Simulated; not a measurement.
**Single-point calculation of EuS (part 3 of 3)**

Continued. System: EuS (4 atoms in the cell). Method: DFT PBEsol+U, non-collinear, scalar-relativistic, plane waves, PAW, Ueff = 1 eV on Eu atom 1 f; Ueff = 1 eV on Eu atom 3 f; cutoff 420 eV, 6×6×6 k-mesh, Gaussian smearing of 0.05 eV, non-collinear spins. The structure was built on a prototype by a generator; it need not be a known phase. It belongs to a series of runs on one base structure; here: canted directions held.

Geometry of the input (Å; fractional positions):
```
0.0000  2.9785  2.9785
5.9570  2.9785  2.9785
5.9570  5.9570  0.0000
Eu 0.5000  0.5000  -0.0000
S  0.0000  0.0000  0.0000
Eu 0.5000  0.5000  0.5000
S  0.0000  -0.0000  0.5000
```

```
SCF converged after 21 iterations (19 of them on 56 bands)
Stability not checked: this state was not tested for a lower state beside it, because a magnetisation constraint still acts at the end of the SCF (magnetization_constraint; see scf.lower_state_search)
Magnetization: |M| = 3.6151 μB,  M = (+3.4919, -0.0000, +0.9357) μB
Absolute magnetization: 13.9612 μB (∫|m|, with the PAW one-centre terms)
  site 0: m = (+0.0010, +0.0000, +6.7584) μB, |m| = 6.7584 μB  (R = 1.23 Å)
  site 1: m = (-0.0225, +0.0000, +0.0180) μB, |m| = 0.0289 μB  (R = 1.23 Å)
  site 2: m = (+3.3800, -0.0000, -5.8525) μB, |m| = 6.7584 μB  (R = 1.23 Å)
  site 3: m = (-0.0105, +0.0000, -0.0269) μB, |m| = 0.0289 μB  (R = 1.23 Å)
--- Magnetisation constraints (ε_frz = 1.0e-4 eV) ---
  site  kind           target                            achieved (μB)             |Δ|max (μB)  g (eV/μB)                   λ_eff  esc  ok   flags
  0     per_site_axis  ê (+0.000, +0.000, +1.000) ≥0.00  (+0.001, +0.000, +6.758)  9.56e-4      (+1.9e-3, +0.0e0, +0.0e0)   1.000  0    yes
  2     per_site_axis  ê (+0.500, +0.000, -0.866) ≥0.00  (+3.380, +0.000, -5.852)  8.28e-4      (+1.7e-3, +0.0e0, +9.6e-4)  1.000  0    yes
Free energy (F): -19107.236217 eV
Harris-Foulkes:  -19107.236217 eV  (|F-HF|=4.35e-9)
Internal energy: -19107.234625 eV  (E = F + TS)
E sigma→0 (E₀):  -19107.235421 eV
Entropy (-TS):   -0.001592 eV (-0.398 meV/atom)
Fermi energy:    9.929882 eV
--- Per-component energies (eV) ---
  E_band       = -21.881563
  E_kinetic    = 917.761386
  E_local      = -4312.259088  (includes V_loc(G=0)·N_el)
  E_nonlocal   = 1009.673210
  E_hartree    = 1705.008732
  E_xc         = -545.640319
  E_vxc        = -581.481608  (∫ρ·V_xc dr)
  E_hubbard    = 0.149242  (on-site DFT+U / exact-exchange correction)
  E_vhub       = -6.595716  (the Hubbard potential's part of the band-sum identity)
  E_paw        = -13743.938584  (= ΣΔE_a)
  E_vpaw       = -458.996637  (= ΣTr[D̂ρ^β])
  E_aug_tail   = 0.000003  (compensation charges beyond the density's cutoff)
  E_constr_dc  = 0.000004  (∫m·b dr)
  E_ewald      = -4139.286767
  E_core_change = 1.297561  (= ΣΔE_core)
  E_smearing   = -0.001592  (= −TS)
  E_closure    = -0.000000  (closes the sum)
  E_penalty    = 0.000002  (constraint; not in F)
  Σ components = -19107.236217   (vs F -19107.236217, Δ=0.00e0)
--- Hubbard shell moments (per corrected site; Tr N, ν in electrons; μ in μ_B) ---
  shell 0: Tr N=6.8942  μ_S=(-0.0064, -0.0000, +6.8478)  μ_L=(+0.0000, +0.0000, -0.0000)  μ=(-0.0064, +0.0000, +6.8478)  ν=0.0014 along (-0.001, -0.000, +1.000)
  shell 1: Tr N=6.8942  μ_S=(+3.4184, -0.0000, -5.9335)  μ_L=(-0.0000, +0.0000, -0.0000)  μ=(+3.4184, +0.0000, -5.9335)  ν=0.0014 along (+0.499, +0.000, -0.866)
--- Specified on-site occupations, and those of the state reported ---
  electrons in the specified blocks: 13.8600 specified, 13.7884 found
  site 2 (l=f): largest change of an orbital's occupation 0.0195; electrons 6.9300 specified, 6.8942 found; spectral distance 0.0583
  site 0 (l=f): largest change of an orbital's occupation 0.0195; electrons 6.9300 specified, 6.8942 found; spectral distance 0.0583
--- Forces (eV/Å), atoms counted from 1 ---
  atom   1  Eu     0.00000000     0.00000000     0.00000000
  atom   2  S      0.00000000     0.00000000     0.00000000
  atom   3  Eu     0.00000000     0.00000000     0.00000000
  atom   4  S      0.00000000     0.00000000     0.00000000
  max |Σ_I F_I| component: 0.00e0 eV/Å
--- Stress (GPa, compression-positive) ---
       -4.360363       0.000000       0.000012
        0.000000      -4.641241       0.000000
        0.000012       0.000000      -4.641245
  P = ⅓ Tr σ = -4.5476 GPa (-45.476 kbar)
--- Band table (eV; the first three rows and the last of 68) ---
  k-point 0: bands = ["-31.0626", "-31.0581", "-28.0102", "-28.0039", "-9.9409", "-9.8778", "-9.8573", "-9.8573", "-9.8323", "-9.8323", "-7.6950", "-7.6091", "-7.5869", "-7.5869", "-7.5532", "-7.5532", "-3.2257", "-3.2235", "-2.8608", "-2.8482", "6.2899", "6.3665", "7.1304", "7.1304", "7.1806", "7.1806", "7.4923", "7.5158", "7.5158", "7.5496", "7.5682", "7.5682", "9.5255", "9.5906", "9.6308", "9.6385", "9.6649", "9.6896", "9.7146", "9.7146", "9.7204", "9.7204", "9.8121", "9.9274", "9.9274", "9.9280", "9.9816", "9.9816", "11.1170", "11.2665", "11.5077", "11.5077", "11.5862", "11.6980", "11.6980", "11.7723", "12.3487", "12.3856", "12.5155", "12.5733", "13.6658", "13.7638", "13.8306", "13.9557", "14.8859", "15.0379", "15.1596", "15.1878", "15.2196", "15.2855", "15.3047", "15.3047"]
  k-point 1: bands = ["-31.0611", "-31.0572", "-28.0082", "-28.0027", "-9.9318", "-9.9050", "-9.8839", "-9.8770", "-9.8498", "-9.8281", "-7.6871", "-7.6699", "-7.6424", "-7.6125", "-7.5765", "-7.5471", "-3.0740", "-3.0637", "-2.7503", "-2.7460", "6.3264", "6.4005", "6.5596", "6.6101", "6.8611", "6.9074", "6.9357", "6.9782", "7.2265", "7.2669", "7.3774", "7.4315", "9.5720", "9.5878", "9.6209", "9.6281", "9.6287", "9.6490", "9.7109", "9.7152", "9.7262", "9.7681", "9.7824", "9.8129", "9.8411", "9.8487", "10.4159", "10.4824", "11.5594", "11.6947", "11.7024", "11.7263", "11.8793", "11.8837", "12.1796", "12.3448", "12.8896", "13.0401", "13.1856", "13.3143", "14.3854", "14.4004", "14.5358", "14.5412", "14.6289", "14.6922", "14.9806", "15.0349", "15.0389", "15.0765", "15.1368", "15.1596"]
  k-point 2: bands = ["-31.0580", "-31.0558", "-28.0039", "-28.0007", "-9.9965", "-9.9850", "-9.9104", "-9.8786", "-9.8336", "-9.8210", "-7.8235", "-7.8093", "-7.6669", "-7.6236", "-7.5537", "-7.5367", "-2.7564", "-2.7354", "-2.5472", "-2.5365", "5.7141", "5.7520", "5.9113", "5.9440", "6.4541", "6.5210", "6.5952", "6.6233", "6.7428", "6.7678", "7.0720", "7.1245", "9.5616", "9.5772", "9.5778", "9.6037", "9.6113", "9.6205", "9.6921", "9.6971", "9.7003", "9.7094", "9.7232", "9.7233", "9.7263", "9.7511", "11.8225", "11.8388", "11.8902", "11.9361", "12.2369", "12.3940", "12.4871", "12.6368", "13.3596", "13.5188", "13.5614", "13.6305", "14.1365", "14.1701", "14.2778", "14.4115", "14.6093", "14.6346", "14.8800", "14.8841", "15.2184", "15.2525", "15.3012", "15.3311", "15.3331", "15.3406"]
  k-point 67: bands = ["-31.0516", "-31.0516", "-27.9947", "-27.9947", "-9.9863", "-9.9863", "-9.9484", "-9.9484", "-9.8766", "-9.8766", "-7.7609", "-7.7609", "-7.7091", "-7.7091", "-7.6243", "-7.6243", "-2.8683", "-2.8683", "-2.8409", "-2.8409", "6.2844", "6.2844", "6.3594", "6.3594", "7.0990", "7.0990", "7.1539", "7.1539", "7.2078", "7.2078", "7.2415", "7.2415", "9.5469", "9.5469", "9.6147", "9.6147", "9.6235", "9.6235", "9.6878", "9.6879", "9.7180", "9.7180", "9.7377", "9.7377", "9.7420", "9.7420", "9.8114", "9.8114", "9.8232", "9.8232", "13.3869", "13.3869", "13.5211", "13.5212", "13.7686", "13.7686", "14.0457", "14.0457", "14.9660", "14.9660", "15.0661", "15.0661", "15.1154", "15.1154", "15.1449", "15.1449", "15.2320", "15.2320", "15.3069", "15.3070", "15.3224", "15.3224"]
Occupation matrices written to [file]
--- Löwdin populations: 4 sites ---
  site symbol       q [e]
     0     Eu     16.7327
     1      S      6.2317
     2     Eu     16.7327
     3      S      6.2317
  spilling = 0.001547 (of n_electrons = 46.000000)
--- Occupation matrices: 2 shells (run DFT+U table (all-electron-ortho-atomic); ε = 3.72e-3) ---
  Eu0 f_4F: site group Oh (m-3m); on the run's cell D4h (4/mmm)
  Eu0 f_4F spinor Tr n = 6.8942  λ = 0.001 0.002 0.002 0.002 0.005 0.005 0.005 0.969 0.969 0.981 0.985 0.989 0.989 0.989  [7× z3 0.14 (T1u 0.43) T1u(0.43)/Eu(0.57) | 2× z3 0.48 (T1u 0.96) T1u(0.96)/Eu(1.00) | x(x2-3y2) 0.63 (T1u 1.00) T1u(1.00)/A2u(1.00) | 4× xyz 0.25 (T2u 0.73) T2u(0.73)/Eu(0.50)]
  specified occupation → Eu0 f_4F spinor: matrix, ‖Δ‖_F = 0.0583, Tr Δ = +0.0358, displaced = 0.1008, d_λ = 0.0583; orbital distance = 0.0022
  Eu2 f_4F: site group Oh (m-3m); on the run's cell D4h (4/mmm)
  Eu2 f_4F spinor Tr n = 6.8942  λ = 0.001 0.002 0.002 0.002 0.005 0.005 0.005 0.969 0.969 0.981 0.985 0.989 0.989 0.989  [7× z3 0.14 (T1u 0.43) T1u(0.43)/Eu(0.57) | 2× z3 0.48 (T1u 0.96) T1u(0.96)/Eu(1.00) | x(x2-3y2) 0.63 (T1u 1.00) T1u(1.00)/A2u(1.00) | 4× xyz 0.25 (T2u 0.73) T2u(0.73)/Eu(0.50)]
  specified occupation → Eu2 f_4F spinor: matrix, ‖Δ‖_F = 0.0583, Tr Δ = +0.0358, displaced = 0.1008, d_λ = 0.0583; orbital distance = 0.0022
  Tr n, λ and their labels are of the run-group-symmetrised matrices; stabiliser: 64 of 64 elements of G0×{1,Θ} up to a turn of all spins (closed), max defect 6.7e-6 at τ = 7.9e-4
```

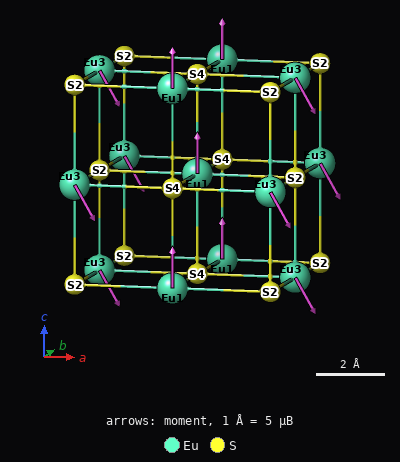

*Magnetic moments of the sites as pink arrows (ball-and-stick view of the cell 2 times as large as that of the calculation, set on its symmetry axes, seen slightly off an axis; atoms are numbered from 1 in the order of the input); small moments hardly show.*

Site moments: Eu1, Eu3 (6.43 μB). They are counted near the atoms and needn't add up to the moment of the cell.

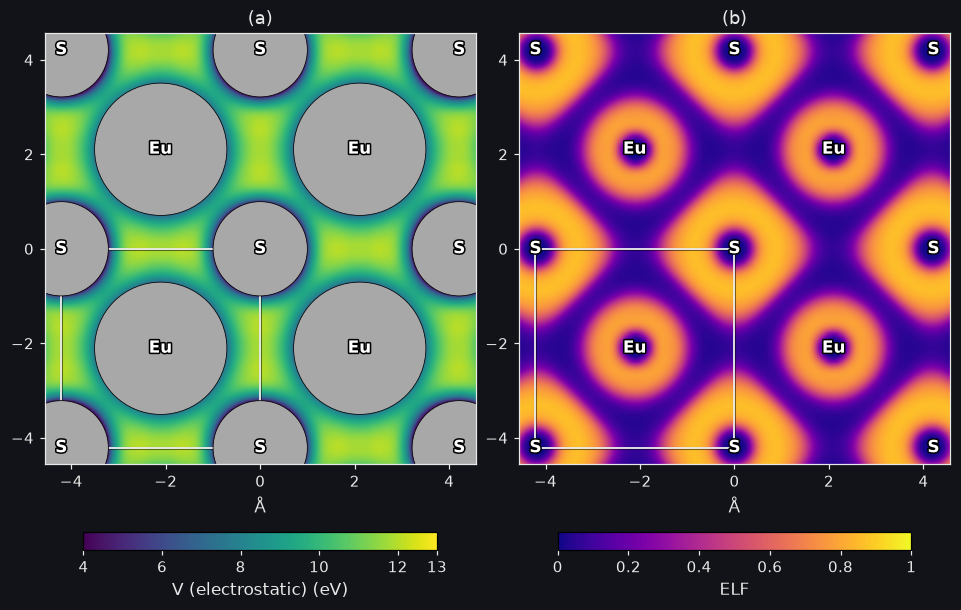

*(a) electrostatic potential (local pseudopotential plus Hartree) felt by an electron; (b) electron localisation function on the (011) plane of the calculation cell. Grey discs, where drawn, cover atomic cores.*

The plane passes through S and Eu nuclei. Eu–S (2.98 Å): the ELF peaks at about 0.85 in the valence shell of S, 0.9 Å from its nucleus, and drops to about 0.10 between the two atoms; a polar contact without a shared pair, in a metal. The strong features right at Eu lie inside the PAW spheres (semicore, d or f shells) and say nothing about bonding. Outside the cores the potential energy rises away from the atoms and is highest about 1.6 Å from the nearest atoms; outside the discs it spans about 7 eV, and its zero is arbitrary. The plotted fields are those of the smooth pseudo-waves, so they aren't physical inside the PAW spheres.

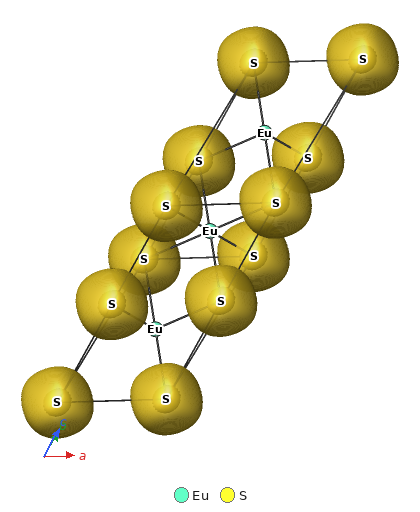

*Isosurface of the ELF at 0.65 (yellow), seen at an oblique angle. Core shells and regions of very low density are left out. Sticks mark near contacts. The outline is the calculation cell.*

Along the contacts the grid gives the following. Eu–S (2.98 Å): the ELF peaks at about 0.85 in the valence shell of S, 0.9 Å from its nucleus, and drops to about 0.10 between the two atoms (no shared pair; the contact is polar).

Run time: the run behind this (4 atoms in its input) took 92 s on 4 threads of Arm Neoverse V2, with a peak memory of 1.3 GiB. Launch command: `dft run input.yaml --threads 4 --pin off --max-ram 6144MiB --backend cpu --events-out ev --progress --plain --runs-dir out`. The host was shared, and the program was a development build.
